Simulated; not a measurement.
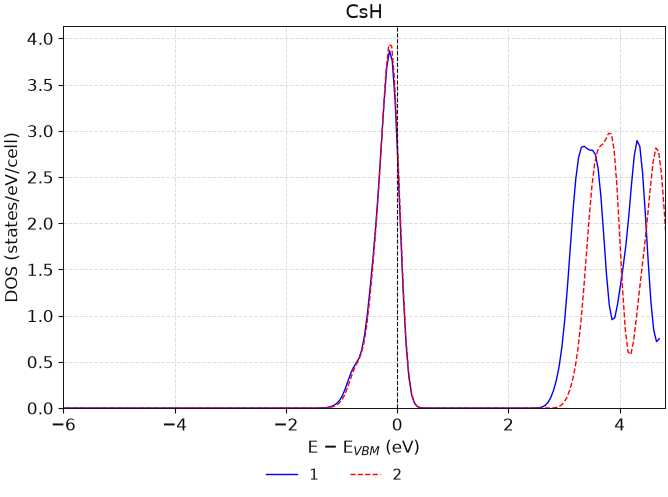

Total densities of states of CsH, space group R3m, 2 atoms in the cell, zincblende type, shear (111) strain +1.5%, by two methods on the same cell. The curves are built from the levels of the k mesh with Gaussians 0.3 eV wide, which also blur the band edges. Each is counted from its own valence-band top.

**Which curve is which? The methods: PBE, r2SCAN.**

1 is PBE; 2 is r2SCAN. PBE gives a gap of 2.89 eV and r2SCAN gives a gap of 3.16 eV.

Settings. PBE: DFT, PBE, plane waves, PAW, no spin polarisation, 6×6×6 k mesh, 420 eV cutoff, Fermi-Dirac smearing of 0.02 eV. r2SCAN: DFT, r2SCAN, plane waves, PAW, no spin polarisation, 6×6×6 k mesh, 500 eV cutoff.

Of two timed runs behind this (inputs of 2 atoms), the shorter took 2.3 s of wall time and the longer 5.6 s, on 4 threads of Arm Neoverse N1. The hosts were shared with other jobs. The program was a development build.
